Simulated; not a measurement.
B$_{9}$HN$_{9}$O: geometry relaxation (part 2 of 2)

The same run, continued: B$_{9}$HN$_{9}$O (slab, 20 atoms in the cell); DFT PBE-D3(BJ), scalar-relativistic, plane waves, PAW, spin-polarised; cutoff 420 eV, 2×2×1 k-mesh, Fermi–Dirac smearing of 0.05 eV, collinear spins. It belongs to a series of runs on one base structure; here: end point B relaxed.

Geometry of the input (Å; fractional positions):
```
7.5300  0.0000  0.0000
-3.7650  6.5212  0.0000
0.0000  0.0000  11.0000
B  0.0000  0.0000  0.0909
N  0.2222  0.1111  0.0909
B  0.0000  0.3333  0.0909
N  0.2222  0.4444  0.0909
B  0.0000  0.6667  0.0909
N  0.2222  0.7778  0.0909
B  0.3333  0.0000  0.0909
N  0.5556  0.1111  0.0909
B  0.3333  0.3333  0.0909
N  0.5556  0.4444  0.0909
B  0.3333  0.6667  0.0909
N  0.5556  0.7778  0.0909
B  0.6667  0.0000  0.0909
N  0.8889  0.1111  0.0909
B  0.6667  0.3333  0.0909
N  0.8889  0.4444  0.0909
B  0.6667  0.6667  0.0909
N  0.8889  0.7778  0.0909
O  0.5926  0.2963  0.2236
H  0.8519  0.7037  0.1745
```

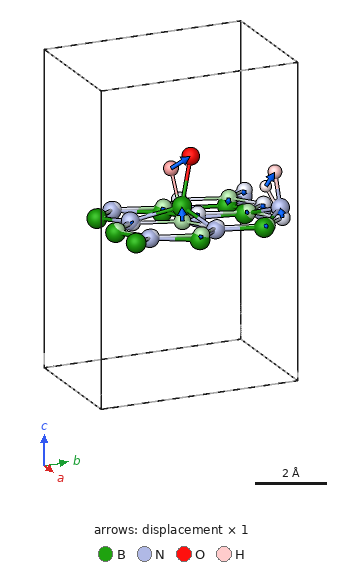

Start (faint) and end (solid) with the displacements as blue arrows, at true length (ball-and-stick view of the cell of the calculation, with the vacuum cut short (origin shifted), seen slightly off an axis). Over 8 geometry steps the energy falls by 197 meV per atom. Largest force component: 4.9 eV/Å at the start, 0.028 eV/Å at the end. O19 moves most: 0.66 Å. By element the largest moves are O 0.66 Å, H 0.49 Å, B 0.43 Å, N 0.30 Å. The cell stays as it was. Distances before and after: B5–N18 1.449 → 1.555 Å, B17–N18 1.449 → 1.551 Å, B15–N16 1.449 → 1.545 Å, B15–O19 1.538 → 1.446 Å. Among the angles that change: N8–B15–O19 81.0° → 116.2°, B5–N18–H20 76.6° → 99.0°, N10–B15–O19 81.0° → 95.7°. (Atoms are counted from 1 in the order of the input.)

```
Magnetization: 1.0000 μB (40.0000 up, 39.0000 down)
Absolute magnetization: 1.0800 μB (∫|ρ↑−ρ↓|, with the PAW one-centre terms)
Spin contamination: 0.0030 ħ² per cell (⟨S²⟩ above its minimum at these occupations)
Per-site moments (μB) at R_I (Å): [(-0.00026527805781252373, 0.5865942848406965), (0.0009749114839873354, 0.5868507594534972), (8.526689693129504e-5, 0.5889398233459405), (0.0028228008908394325, 0.5959767248850758), (0.000304517042446405, 0.577915636649393), (0.0017588215510765497, 0.5901355056305069), (0.00037577513021258254, 0.5872811532870496), (0.002409295675213977, 0.5856819567414964), (0.0027790610225003442, 0.5931453137603331), (0.08482816653979909, 0.5810133419941398), (0.0012215141861826534, 0.5967802230513913), (0.003985599955676397, 0.5873916134671373), (-0.00019671669199653423, 0.5856819567414964), (0.000849730854183781, 0.5865942848406965), (-0.006753688550151934, 0.5962874152523511), (0.009615202525965738, 0.577915636649393), (0.0033034255079551844, 0.5810133419941398), (-0.00047214202313295155, 0.429928113033581), (0.5102222844024631, 0.5962874152523511), (-8.660226823664097e-5, 0.429928113033581)]
Free energy (F): -5462.524436 eV
Harris-Foulkes:  -5462.524436 eV  (|F-HF|=7.15e-9)
Internal energy: -5462.524413 eV  (E = F + TS)
E sigma→0 (E₀):  -5462.524425 eV
Entropy (-TS):   -0.000023 eV (-0.001 meV/atom)
Fermi energy:    -1.630535 eV
--- Per-component energies (eV) ---
  E_band       = -776.643450
[...]
  E_kinetic    = 1832.339797
  E_local      = -16209.325588  (includes V_loc(G=0)·N_el)
  E_nonlocal   = 569.795955
  E_hartree    = 7201.364578
  E_xc         = -909.742693
  E_vxc        = -1131.342794  (∫ρ·V_xc dr)
  E_paw        = -2018.934907  (= ΣΔE_a)
  E_vpaw       = -240.843668  (= ΣTr[D̂ρ^β])
  E_aug_tail   = 0.002030  (compensation charges beyond the density's cutoff)
  E_ewald      = 4073.527534
  E_disp       = -1.551118  (pairwise vdW)
  E_smearing   = -0.000023  (= −TS)
  E_closure    = 0.000000  (closes the sum)
  Σ components = -5462.524436   (vs F -5462.524436, Δ=0.00e0)
--- Forces (eV/Å), atoms counted from 1 ---
  atom   1  B     -0.00085629    -0.00581340    -0.00060019
  atom   2  N     -0.00291431     0.00081211     0.00139321
  atom   3  B     -0.00042784     0.00027700     0.00119191
  atom   4  N      0.00083278    -0.00206642    -0.00303287
  atom   5  B      0.00277525     0.00208492     0.00456522
  atom   6  N     -0.00083010     0.00080940    -0.00168471
  atom   7  B      0.00046426    -0.00003768    -0.00713629
  atom   8  N      0.00113122    -0.00201771    -0.00429779
  atom   9  B     -0.00209412     0.00255883     0.00490507
  atom  10  N     -0.00192848    -0.00381302    -0.01055329
  atom  11  B     -0.00124561    -0.00136136     0.00736494
  atom  12  N      0.00302500    -0.00089387    -0.00134236
  atom  13  B     -0.00197961     0.00423505    -0.00466479
  atom  14  N      0.00494368     0.00064021     0.00195509
  atom  15  B      0.00138122     0.00998683     0.02849570
  atom  16  N      0.00264808    -0.00170329    -0.00204615
  atom  17  B     -0.00316236    -0.00028979     0.00708051
  atom  18  N      0.00198409     0.02046286     0.00692796
  atom  19  O     -0.00100890    -0.00042296    -0.01722862
  atom  20  H     -0.00271780    -0.02342814    -0.01135932
  max |Σ_I F_I| component: 6.68e-5 eV/Å
--- Relaxed structure (9 steps of the walk, 9 accepted, 0 SCFs on fresh bases) ---
  F+E_penalty+E_count = -5462.52443598 eV   max|allowed force component| = 2.850e-2 eV/Å
  atoms:
    - { symbol: B, position: [-0.00013675085499612342, 0.0010538748847988822, 0.09504739805144517] }
    - { symbol: N, position: [0.21752613662446468, 0.10377973615481613, 0.08737245424413054] }
    - { symbol: B, position: [-0.004336356213308468, 0.32739242262952967, 0.07849108467971658] }
    - { symbol: N, position: [0.2175404817614589, 0.4371485799408386, 0.06959611109256461] }
    - { symbol: B, position: [0.00027101223670200625, 0.6526402505584223, 0.08680059033905141] }
    - { symbol: N, position: [0.21848907429161107, 0.7711213660938557, 0.07505574298066978] }
    - { symbol: B, position: [0.33279388680598654, -0.005883675041754818, 0.08696507817701617] }
    - { symbol: N, position: [0.5505833780461801, 0.10182823568900652, 0.09595877245495354] }
    - { symbol: B, position: [0.3283064008786332, 0.32677428391068125, 0.07761937695733609] }
    - { symbol: N, position: [0.5487701606344317, 0.4389897612260431, 0.07962064819738224] }
    - { symbol: B, position: [0.32864291959955566, 0.6589966649647678, 0.07044327362949127] }
    - { symbol: N, position: [0.5514894560993251, 0.7715450590511479, 0.07366282805927198] }
    - { symbol: B, position: [0.6604459622940022, -0.00538445424699473, 0.08602051532611671] }
    - { symbol: N, position: [0.8850495820469573, 0.10378702386693328, 0.08714722331888584] }
    - { symbol: B, position: [0.6629890382134803, 0.33107609495402, 0.1296298660100444] }
    - { symbol: N, position: [0.8875251942135318, 0.4379115135343714, 0.08500921341276355] }
    - { symbol: B, position: [0.6519657998578019, 0.6547165962629866, 0.08509238101808352] }
    - { symbol: N, position: [0.8833462890909766, 0.7684256667744432, 0.11770846616991851] }
    - { symbol: O, position: [0.6531337744986556, 0.37885970707068245, 0.2558570215682738] }
    - { symbol: H, position: [0.8700491798745497, 0.7452216617214047, 0.21144738431288468] }
```

Trajectory as extended XYZ (Å, eV, eV/Å), 5 of the 9 frames kept, from step=1 to step=9
```
20
Lattice="7.5300 0.0000 0.0000 -3.7650 6.5212 0.0000 0.0000 0.0000 11.0000" Properties=species:S:1:pos:R:3:forces:R:3 step=1 energy=-5458.57515
B     0.0000    0.0000    1.0000    0.1321   3.5662   0.1386
N     1.2550    0.7246    1.0000   -1.0146  -0.9968  -0.3081
B    -1.2550    2.1737    1.0000   -0.1145   0.5471   0.0410
N     0.0000    2.8983    1.0000    0.0415  -0.0135   0.0346
B    -2.5100    4.3474    1.0000    4.0809  -2.5026  -1.7574
N    -1.2550    5.0720    1.0000   -0.7763  -0.0127   0.1425
B     2.5100    0.0000    1.0000    0.9615   0.4235   0.0644
N     3.7650    0.7246    1.0000    0.9986  -3.8765  -3.5793
B     1.2550    2.1737    1.0000    0.0756   0.5108   0.1448
N     2.5100    2.8983    1.0000   -2.2376   3.6753  -3.6513
B     0.0000    4.3474    1.0000    0.1808  -0.2659   0.0558
N     1.2550    5.0720    1.0000    0.5163  -0.0627   0.2833
B     5.0200    0.0000    1.0000   -1.2311   0.3658  -0.0920
N     6.2750    0.7246    1.0000    0.8579  -0.7364  -0.0883
B     3.7650    2.1737    1.0000   -0.8052  -0.8446   4.9424
N     5.0200    2.8983    1.0000    1.3449   1.9448  -1.2690
B     2.5100    4.3474    1.0000   -4.2233  -2.8140  -1.6775
N     3.7650    5.0720    1.0000    0.3047  -0.2783   0.5019
O     3.3467    1.9322    2.4600    1.0220   0.7473   3.7044
H     3.7650    4.5890    1.9200   -0.1140   0.6231   2.3694
20
Lattice="7.5300 0.0000 0.0000 -3.7650 6.5212 0.0000 0.0000 0.0000 11.0000" Properties=species:S:1:pos:R:3:forces:R:3 step=3 energy=-5462.11252
B     0.0016    0.0474    1.0349   -0.0659  -0.0750   0.2038
N     1.2523    0.7133    0.9780    0.0936   0.0627   0.0068
B    -1.2621    2.1705    0.9597   -0.1568   0.1018  -0.0678
N    -0.0048    2.8875    0.9484    0.0588  -0.0960  -0.1493
B    -2.4486    4.2868    0.9149    0.0642  -0.1173   0.0179
N    -1.2502    5.0574    0.9170   -0.0649   0.0648  -0.2195
B     2.5259   -0.0078    0.9422    0.0526  -0.1708  -0.1740
N     3.7708    0.6847    0.8887   -0.0535   0.2234   0.2656
B     1.2518    2.1726    0.9317   -0.1723  -0.0032  -0.1645
N     2.4830    2.9076    0.8357    0.2040  -0.5717   0.2514
B    -0.0022    4.3297    0.9266   -0.0690   0.0057  -0.1702
N     1.2437    5.0603    0.9077    0.1489   0.0235  -0.2748
B     5.0044   -0.0078    0.9392   -0.0182  -0.0358  -0.2100
N     6.2762    0.7139    0.9901    0.0403  -0.0794   0.0247
B     3.7330    2.1472    1.3539   -0.3420  -0.2404   0.1483
N     5.0256    2.8889    0.9496    0.1650  -0.1311   0.1917
B     2.4406    4.2981    0.8651    0.0153   0.2651   0.1344
N     3.7643    5.0449    1.1500   -0.1065  -0.6830   0.7838
O     3.4465    2.0688    2.7944    0.2327   0.5837  -0.5104
H     3.7447    4.7052    2.1522   -0.0262   0.8730  -0.0892
20
Lattice="7.5300 0.0000 0.0000 -3.7650 6.5212 0.0000 0.0000 0.0000 11.0000" Properties=species:S:1:pos:R:3:forces:R:3 step=5 energy=-5462.40290
B    -0.0084    0.0075    1.0390    0.1608   0.3306  -0.3097
N     1.2475    0.6779    0.9274   -0.1058  -0.3660   0.1621
B    -1.2708    2.1353    0.8745    0.2571   0.1113  -0.1991
N    -0.0093    2.8491    0.7192   -0.1453   0.0152   0.4538
B    -2.4699    4.2640    0.9992    0.5082  -0.5413  -0.1778
N    -1.2677    5.0218    0.7813   -0.0398   0.1586   0.2738
B     2.5331   -0.0407    0.9023   -0.3972   0.0010   0.1190
N     3.7595    0.6657    1.0047    0.1343  -0.1447   0.0314
B     1.2392    2.1303    0.8640    0.0122   0.0959  -0.2370
N     2.4763    2.8516    0.9508    0.0276   0.9923  -0.2090
B    -0.0093    4.2965    0.7545    0.0869  -0.2181  -0.4163
N     1.2562    5.0236    0.7557   -0.1053   0.3368   0.4309
B     4.9872   -0.0360    0.9115    0.2547  -0.1456  -0.1799
N     6.2715    0.6773    0.9286   -0.0836  -0.1885   0.2304
B     3.7489    2.1404    1.4426   -0.1479   0.0336   0.5718
N     5.0355    2.8510    1.0189    0.0895   0.6070  -0.4067
B     2.4552    4.2823    0.9780   -0.4744  -1.0136  -0.2561
N     3.7552    5.0216    1.3382    0.0520   0.3194  -1.5009
O     3.5218    2.3980    2.8537   -0.0711  -0.1340  -0.0118
H     3.7451    4.9522    2.3358   -0.0129  -0.2500   1.6307
20
Lattice="7.5300 0.0000 0.0000 -3.7650 6.5212 0.0000 0.0000 0.0000 11.0000" Properties=species:S:1:pos:R:3:forces:R:3 step=7 energy=-5462.52044
B    -0.0048    0.0115    1.0458   -0.0134  -0.0605  -0.0242
N     1.2471    0.6791    0.9586    0.0161   0.0314  -0.0179
B    -1.2652    2.1377    0.8718   -0.0251  -0.0063  -0.0205
N    -0.0079    2.8528    0.7727    0.0117   0.0116   0.0397
B    -2.4550    4.2573    0.9596   -0.0229   0.0283   0.0162
N    -1.2588    5.0297    0.8219   -0.0051  -0.0105   0.0170
B     2.5266   -0.0370    0.9398    0.0572   0.0098   0.0547
N     3.7626    0.6649    1.0291   -0.0199  -0.0092  -0.0245
B     1.2423    2.1343    0.8585   -0.0081  -0.0189  -0.0009
N     2.4797    2.8665    0.8845   -0.0211  -0.0776  -0.0073
B    -0.0065    4.2992    0.7829   -0.0109   0.0064  -0.1039
N     1.2480    5.0327    0.8072    0.0196  -0.0222   0.0136
B     4.9945   -0.0336    0.9317   -0.0419   0.0183   0.0417
N     6.2737    0.6792    0.9591    0.0007   0.0177  -0.0107
B     3.7436    2.1538    1.4269    0.0724  -0.0553  -0.1247
N     5.0339    2.8582    0.9473    0.0184  -0.0312  -0.0189
B     2.4439    4.2708    0.9386    0.0225   0.0778   0.0297
N     3.7583    5.0146    1.2971    0.0002   0.0144   0.0587
O     3.4957    2.4213    2.8164   -0.0511   0.0991   0.1460
H     3.7449    4.8768    2.3307    0.0006  -0.0231  -0.0641
20
Lattice="7.5300 0.0000 0.0000 -3.7650 6.5212 0.0000 0.0000 0.0000 11.0000" Properties=species:S:1:pos:R:3:forces:R:3 step=9 energy=-5462.52444
B    -0.0050    0.0069    1.0455   -0.0009  -0.0058  -0.0006
N     1.2472    0.6768    0.9611   -0.0029   0.0008   0.0014
B    -1.2653    2.1350    0.8634   -0.0004   0.0003   0.0012
N    -0.0078    2.8507    0.7656    0.0008  -0.0021  -0.0030
B    -2.4552    4.2560    0.9548    0.0028   0.0021   0.0046
N    -1.2580    5.0286    0.8256   -0.0008   0.0008  -0.0017
B     2.5281   -0.0384    0.9566    0.0005   0.0000  -0.0071
N     3.7625    0.6640    1.0555    0.0011  -0.0020  -0.0043
B     1.2418    2.1310    0.8538   -0.0021   0.0026   0.0049
N     2.4794    2.8627    0.8758   -0.0019  -0.0038  -0.0106
B    -0.0064    4.2974    0.7749   -0.0012  -0.0014   0.0074
N     1.2478    5.0314    0.8103    0.0030  -0.0009  -0.0013
B     4.9934   -0.0351    0.9462   -0.0020   0.0042  -0.0047
N     6.2737    0.6768    0.9586    0.0049   0.0006   0.0020
B     3.7458    2.1590    1.4259    0.0014   0.0100   0.0285
N     5.0343    2.8557    0.9351    0.0026  -0.0017  -0.0020
B     2.4443    4.2695    0.9360   -0.0032  -0.0003   0.0071
N     3.7585    5.0110    1.2948    0.0020   0.0205   0.0069
O     3.4917    2.4706    2.8144   -0.0010  -0.0004  -0.0172
H     3.7457    4.8597    2.3259   -0.0027  -0.0234  -0.0114
```

The PBE-D3(BJ) relaxation behind this (20 atoms in its input) needed 81 s of wall time on 2 threads (processor not recorded). The command was `dft run input.yaml --threads 2 --pin off --max-ram 5120MiB --backend cpu --events-out ev --progress --plain --runs-dir out`. The program was a development build.
